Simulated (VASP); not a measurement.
## Band-structure calculation, with input and output: Si (part 2 of 2)

The same run, continued: Si (2 atoms in the cell); DFT, r2SCAN, plane waves, PAW (VASP 6.6.1); cutoff 520 eV, 8×8×8 k-mesh, Gaussian smearing of 0.01 eV. The structure was built on a prototype by a generator. The geometry comes from this level: r2SCAN.

Geometry of the input (Å; fractional positions):
```
0.0000  2.7221  2.7221
2.7221  -0.0000  2.7221
2.7221  2.7221  -0.0000
Si 0.0000  -0.0000  -0.0000
Si 0.2500  0.2500  0.2500
```

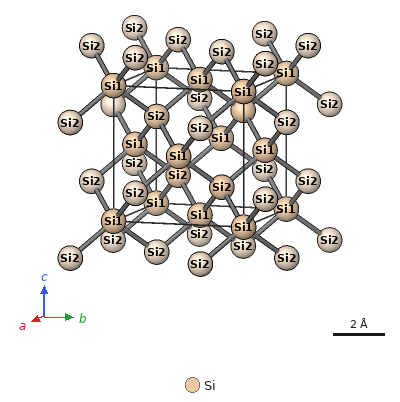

Fig. 1: The input geometry (ball-and-stick view of the cell 4 times as large as that of the calculation, set on its symmetry axes, seen slightly off an axis; neighbours outside the cell are drawn fainter; atoms are numbered from 1 in the order of the input).

Parts of OUTCAR, continued
```
 k-point    11 :      -0.2500    0.1250    0.0000
  band No.  band energies     occupation
      1      -5.5029      2.00000
      2       0.8770      2.00000
      3       3.2741      2.00000
      4       4.8443      2.00000
      5       8.6927      0.00000
      6       9.6005      0.00000
      7       9.8222      0.00000
      8      12.4463      0.00000
      9      12.5396      0.00000
     10      16.2044      0.00000
     11      16.3755      0.00000

 k-point    12 :      -0.1250    0.1250    0.0000
  band No.  band energies     occupation
      1      -6.2450      2.00000
      2       2.9055      2.00000
      3       3.9791      2.00000
      4       5.3506      2.00000
      5       9.0072      0.00000
      6       9.0117      0.00000
      7       9.3015      0.00000
      8      11.6824      0.00000
      9      12.3946      0.00000
     10      14.2013      0.00000
     11      16.1526      0.00000

 k-point    13 :       0.2500    0.2500    0.0000
  band No.  band energies     occupation
      1      -5.6781      2.00000
      2       2.0464      2.00000
      3       3.6836      2.00000
      4       3.6836      2.00000
      5       7.0024      0.00000
      6       9.1177      0.00000
      7      11.7956      0.00000
      8      11.7956      0.00000
      9      14.3674      0.00000
     10      15.0635      0.00000
     11      17.8706      0.00000

 k-point    14 :       0.3750    0.2500    0.0000
  band No.  band energies     occupation
      1      -4.9354      2.00000
      2       0.5486      2.00000
      3       2.8917      2.00000
      4       3.3481      2.00000
      5       7.2365      0.00000
      6       8.8602      0.00000
      7      12.0907      0.00000
      8      12.3366      0.00000
      9      16.1912      0.00000
     10      16.5731      0.00000
     11      18.0758      0.00000

 k-point    15 :       0.5000    0.2500    0.0000
  band No.  band energies     occupation
      1      -3.9681      2.00000
      2      -0.9633      2.00000
      3       2.0065      2.00000
      4       3.3493      2.00000
      5       7.4280      0.00000
      6      10.4628      0.00000
      7      11.8519      0.00000
      8      11.9670      0.00000
      9      16.5483      0.00000
     10      16.8195      0.00000
     11      18.5241      0.00000

 k-point    16 :      -0.3750    0.2500    0.0000
  band No.  band energies     occupation
      1      -3.7560      2.00000
      2      -1.2330      2.00000
      3       1.5321      2.00000
      4       3.6814      2.00000
      5       7.7675      0.00000
      6      11.5063      0.00000
      7      11.5448      0.00000
      8      13.1078      0.00000
      9      14.1268      0.00000
     10      14.2569      0.00000
     11      19.0004      0.00000

 k-point    17 :      -0.2500    0.2500    0.0000
  band No.  band energies     occupation
      1      -4.6733      2.00000
      2      -0.0189      2.00000
      3       1.7807      2.00000
      4       4.2653      2.00000
      5       8.3928      0.00000
      6      10.7763      0.00000
      7      11.1825      0.00000
      8      12.3065      0.00000
      9      12.5113      0.00000
     10      15.9333      0.00000
     11      19.0223      0.00000

 k-point    18 :       0.3750    0.3750    0.0000
  band No.  band energies     occupation
      1      -4.3040      2.00000
      2      -0.2948      2.00000
      3       2.9300      2.00000
      4       2.9300      2.00000
      5       6.4887      0.00000
      6       7.4619      0.00000
      7      14.2258      0.00000
      8      14.2258      0.00000
      9      16.6538      0.00000
     10      17.1643      0.00000
     11      19.4723      0.00000

 k-point    19 :       0.5000    0.3750    0.0000
  band No.  band energies     occupation
      1      -3.3647      2.00000
      2      -1.4353      2.00000
      3       2.0917      2.00000
      4       2.8492      2.00000
      5       6.7849      0.00000
      6       7.8863      0.00000
      7      14.4559      0.00000
      8      14.5861      0.00000
      9      17.1095      0.00000
     10      17.1235      0.00000
     11      18.6635      0.00000

 k-point    20 :      -0.3750    0.3750    0.0000
  band No.  band energies     occupation
      1      -2.9085      2.00000
      2      -1.8507      2.00000
      3       1.2075      2.00000
      4       3.1184      2.00000
      5       7.1076      0.00000
      6      10.1289      0.00000
      7      13.6216      0.00000
      8      14.2110      0.00000
      9      14.5055      0.00000
     10      14.6663      0.00000
     11      21.3106      0.00000

 k-point    21 :       0.5000    0.5000    0.0000
  band No.  band energies     occupation
      1      -2.4699      2.00000
      2      -2.4699      2.00000
      3       2.6716      2.00000
      4       2.6716      2.00000
      5       6.5975      0.00000
      6       6.5975      0.00000
      7      16.4774      0.00000
      8      16.4774      0.00000
      9      17.2580      0.00000
     10      17.2580      0.00000
     11      18.8646      0.00000

 k-point    22 :       0.3750    0.2500    0.1250
  band No.  band energies     occupation
      1      -5.4197      2.00000
      2       1.2296      2.00000
      3       2.8523      2.00000
      4       4.1733      2.00000
      5       8.3529      0.00000
      6       9.9253      0.00000
      7      10.1795      0.00000
      8      11.5357      0.00000
      9      13.9618      0.00000
     10      16.5750      0.00000
     11      17.5015      0.00000

 k-point    23 :       0.5000    0.2500    0.1250
  band No.  band energies     occupation
      1      -4.4914      2.00000
      2      -0.3960      2.00000
      3       2.2273      2.00000
      4       3.6503      2.00000
      5       8.8206      0.00000
      6       9.5276      0.00000
      7      11.0707      0.00000
      8      12.0007      0.00000
      9      15.2555      0.00000
     10      16.0294      0.00000
     11      18.3962      0.00000

 k-point    24 :      -0.3750    0.2500    0.1250
  band No.  band energies     occupation
      1      -3.8114      2.00000
      2      -1.3828      2.00000
      3       2.0959      2.00000
      4       3.4098      2.00000
      5       9.0401      0.00000
      6       9.0750      0.00000
      7      11.9810      0.00000
      8      13.2529      0.00000
      9      13.5716      0.00000
     10      16.8928      0.00000
     11      18.0902      0.00000

 k-point    25 :       0.5000    0.3750    0.1250
  band No.  band energies     occupation
      1      -4.0971      2.00000
      2      -0.5265      2.00000
      3       2.1732      2.00000
      4       2.7894      2.00000
      5       7.8503      0.00000
      6       8.5995      0.00000
      7      11.8310      0.00000
      8      14.1705      0.00000
      9      16.4700      0.00000
     10      16.5313      0.00000
     11      19.3692      0.00000

 k-point    26 :      -0.3750    0.3750    0.1250
  band No.  band energies     occupation
      1      -3.1831      2.00000
      2      -1.5424      2.00000
      3       1.4578      2.00000
      4       2.5843      2.00000
      5       8.3194      0.00000
      6      10.2840      0.00000
      7      11.3404      0.00000
      8      13.6095      0.00000
      9      14.6064      0.00000
     10      17.4350      0.00000
     11      18.6412      0.00000

 k-point    27 :      -0.2500    0.3750    0.1250
  band No.  band energies     occupation
      1      -3.5506      2.00000
      2      -1.1614      2.00000
      3       1.2868      2.00000
      4       2.9748      2.00000
      5       8.8173      0.00000
      6      10.5516      0.00000
      7      11.2811      0.00000
      8      13.1674      0.00000
      9      14.0585      0.00000
     10      15.5025      0.00000
     11      20.5637      0.00000

 k-point    28 :      -0.3750    0.5000    0.1250
  band No.  band energies     occupation
      1      -2.3897      2.00000
      2      -2.3897      2.00000
      3       2.1111      2.00000
      4       2.1111      2.00000
      5       7.8872      0.00000
      6       7.8872      0.00000
      7      14.0349      0.00000
      8      14.0349      0.00000
      9      16.8996      0.00000
     10      16.8996      0.00000
     11      19.3147      0.00000

 k-point    29 :      -0.2500    0.5000    0.2500
  band No.  band energies     occupation
      1      -2.3015      2.00000
      2      -2.3015      2.00000
      3       1.6701      2.00000
      4       1.6701      2.00000
      5      10.2626      0.00000
      6      10.2626      0.00000
      7      11.0657      0.00000
      8      11.0657      0.00000
      9      16.9059      0.00000
     10      16.9059      0.00000
     11      19.4991      0.00000

  Total       -0.0578009     -0.0578009     -0.0578009      0.0000000      0.0000000     -0.0000000
  in kB       -2.2955877     -2.2955877     -2.2955877      0.0000000      0.0000000     -0.0000000
  external PRESSURE =      -2.2955877 kB  Pullay stress =       0.0000000 kB

 POSITION                                       TOTAL-FORCE (eV/Angst)
 -----------------------------------------------------------------------------------
      0.00000      0.00000      0.00000        -0.000000     -0.000000     -0.000000
      1.36106      1.36106      1.36106         0.000000      0.000000      0.000000
 -----------------------------------------------------------------------------------
    total drift:                               -0.000000     -0.000000     -0.000000

  FREE ENERGIE OF THE ION-ELECTRON SYSTEM (eV)
  ---------------------------------------------------
  free  energy   TOTEN  =       -17.5471407195 eV

  energy  without entropy=      -17.5471407195  energy(sigma->0) =      -17.54714072
```

Results in brief

```csv
quantity,value
outcome,converged
space group (tolerance 0.01 Å),Fd-3m (227)
electrons treated,8
free energy,−17.5471 eV
Fermi energy,5.729 eV
band gap,0.79 eV
pressure,−0.23 GPa
largest force (length of the vector),under 0.001 eV/Å
hardware,"1 CPU thread, shared host"
wall time,26 s
peak memory,0.16 GiB
```

Hardware used: one MPI rank of Intel Xeon 6975P-C. The machine was shared with other jobs.
